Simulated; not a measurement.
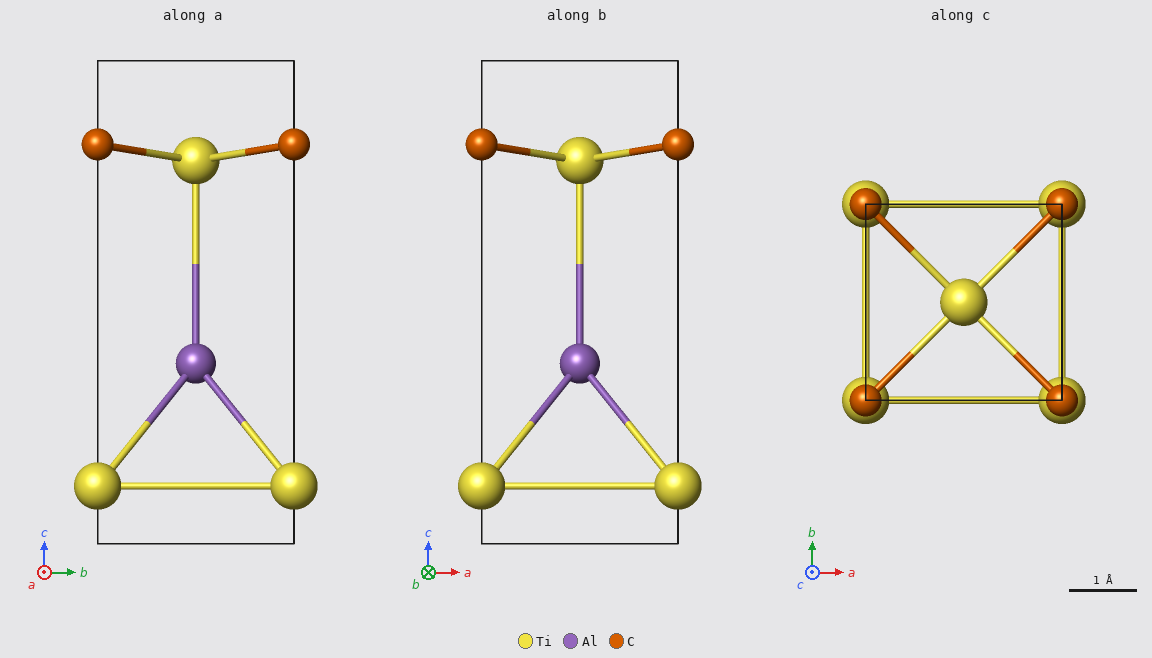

We look at a ball-and-stick model of the crystal along the a axis, along the b axis and along the c axis. One conventional unit cell is framed, with atoms on its boundary repeated.

Lattice parameters: a = 2.9355 Å, b = 2.9355 Å, c = 7.2242 Å, α = 90.000°, β = 90.000°, γ = 90.000°.

### Express the structure as a CIF with its space group and independent sites, with free fractional coordinates to two decimals.

```cif
data_structure
_symmetry_space_group_name_H-M 'P 4 m m'
_symmetry_Int_Tables_number 99
_cell_length_a 2.9355
_cell_length_b 2.9355
_cell_length_c 7.2242
_cell_angle_alpha 90.000
_cell_angle_beta 90.000
_cell_angle_gamma 90.000
_cell_volume 62.25
loop_
_atom_site_label
_atom_site_type_symbol
_atom_site_symmetry_multiplicity
_atom_site_Wyckoff_symbol
_atom_site_fract_x
_atom_site_fract_y
_atom_site_fract_z
_atom_site_occupancy
Ti1 Ti 1 b 0.50 0.50 0.79 1
Ti2 Ti 1 a 0.00 0.00 0.12 1
Al1 Al 1 b 0.50 0.50 0.37 1
C1 C 1 a 0.00 0.00 0.83 1
```

The initial geometry was a random cell made by a generator, so it need not be a real form of the compound. Earlier steps of the study, as a rule a relaxation of our own, may have changed the cell and positions, so they can lie some per cent off the listed ones. It was run through an electronic-structure code as a DFT input.

Cost: the PBE single point behind this (4 atoms in its input) took 3.4 min on one thread of Intel Xeon at 2.5 GHz (Skylake/Cascade Lake), with a peak memory of 0.68 GiB. Launch command: `dft run input.yaml --threads 1 --pin off --max-ram 2560MiB --backend cpu --events-out ev --progress --plain --runs-dir out`. The host was shared, so the time is rough. The program was a development build.
